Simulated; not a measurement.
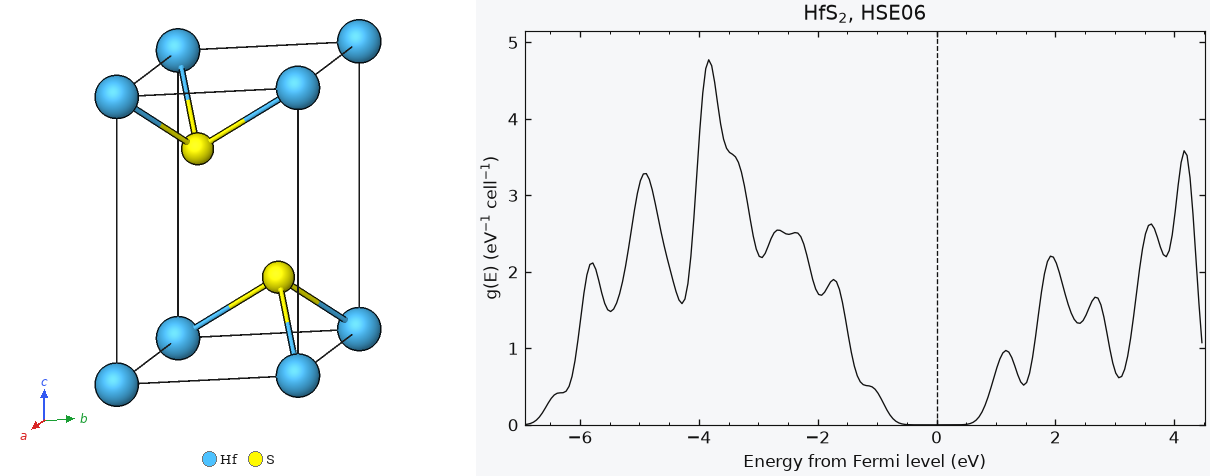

Density of states, beside the structure. Energies are counted from the Fermi level, put mid-gap where there is a gap. The curve is built from the levels of the k mesh with Gaussians 0.4 eV wide, which also blur the band edges.

The material is HfS2, space group P-3m1 (No. 164), 3 atoms in the cell, 1T (CdI2) bulk type.

Computed with an electronic-structure code: DFT, HSE06, plane waves, PAW, no spin polarisation, 6×6×4 k mesh.

Q: Metal or insulator, going by the density of states?

A: There is a gap; over the k points computed it is 1.87 eV (indirect; the smallest direct gap is 2.82 eV).

Q: Where is the tallest peak of the filled states in the window?

A: Within the window shown, the tallest peak of the filled states lies 2.9 eV under the valence-band top, at about 4.8 states per eV and cell.

Spin-orbit coupling is left out, which matters for Hf.

Time and hardware: the HSE06 single point behind this (3 atoms in its input) took 32 s of wall time on one NVIDIA H100 GPU, with 2 threads of AMD EPYC 7R13 (Zen 3). The host was shared with other jobs. The program was a development build.
